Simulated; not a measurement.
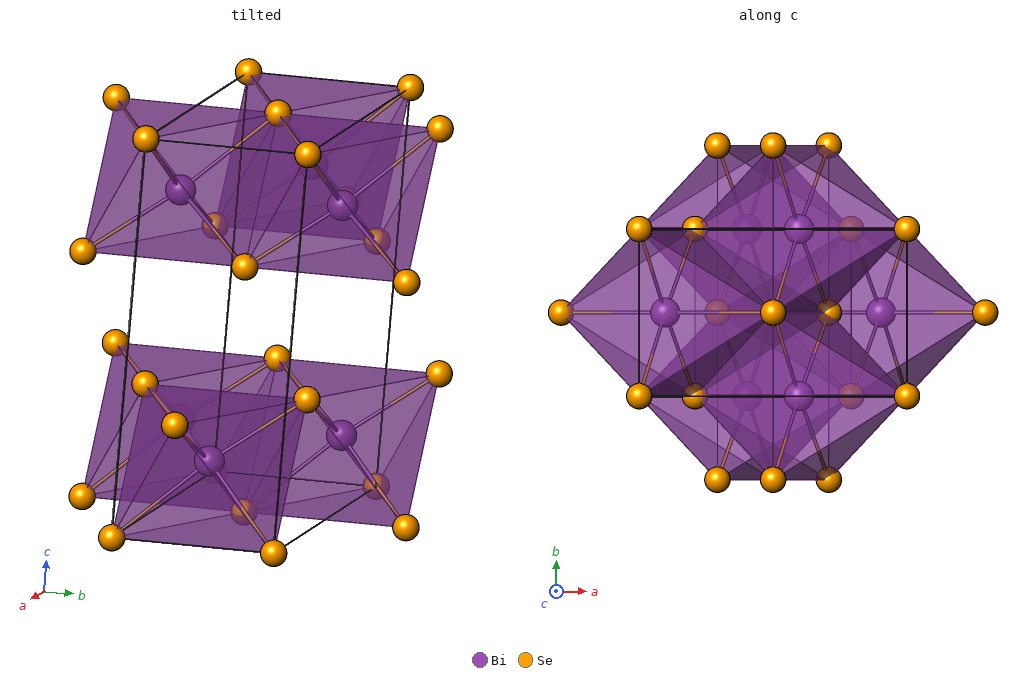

Figure: polyhedral view slightly off an axis and along the c axis. Lines trace the edges of the conventional unit cell. A few atoms beyond the faces are included.

Bi2Se3, space group C2/m (No. 12), a = 7.175 Å, b = 4.349 Å, c = 10.043 Å, α = 90.00°, β = 103.78°, γ = 90.00°. The model was built from a structure type filled with these elements by a generator (whether the compound takes this form wasn't checked). The cell was then strained or its atoms displaced on purpose. It went into a calculation with the program.

This one geometry was computed with an electronic-structure code (DFT, plane waves, PAW) at three levels of theory: r2SCAN, HSE06 and PBE.

Q: Which level gives the highest pressure at this volume, and what does that say about its equilibrium volume?

A: Highest: PBE (0.2 GPa), which points to the largest equilibrium volume. Lowest, with the smallest volume: HSE06 (-1.7 GPa). Levels within 0.5 GPa of each other can't be told apart.

Q: How does the band gap change with the level of theory?

A: PBE: a gap of 0.27 eV, direct; r2SCAN: a gap of 0.53 eV, direct; HSE06: a gap of 0.74 eV, direct.

Q: Collect the results in a table.

A:
| level | cutoff (eV) | k-mesh of the run's cell | gap (eV) | pressure (GPa) |
| --- | --- | --- | --- | --- |
| r2SCAN | 500 | 8×8×8 | 0.53 | -1.0 |
| HSE06 | 420 | 4×4×4 | 0.74 | -1.7 |
| PBE | 420 | 8×8×8 | 0.27 | 0.2 |

Gaps are taken on the k-mesh, the band path or extra points of each run.

Wall time of the runs with 5 atoms in the input: PBE single point, 14 s; r2SCAN single point, 22 s; HSE06 single point, 2.1 min. They ran on 4 threads of AMD EPYC 7B13 (Zen 3). Launch command: `dft run input.yaml --threads 4 --pin off --max-ram 4608MiB --backend cpu --events-out ev --progress --plain --runs-dir out`. The times give a sense of scale, and aren't a controlled comparison. The hosts were shared, and the program was a development build.
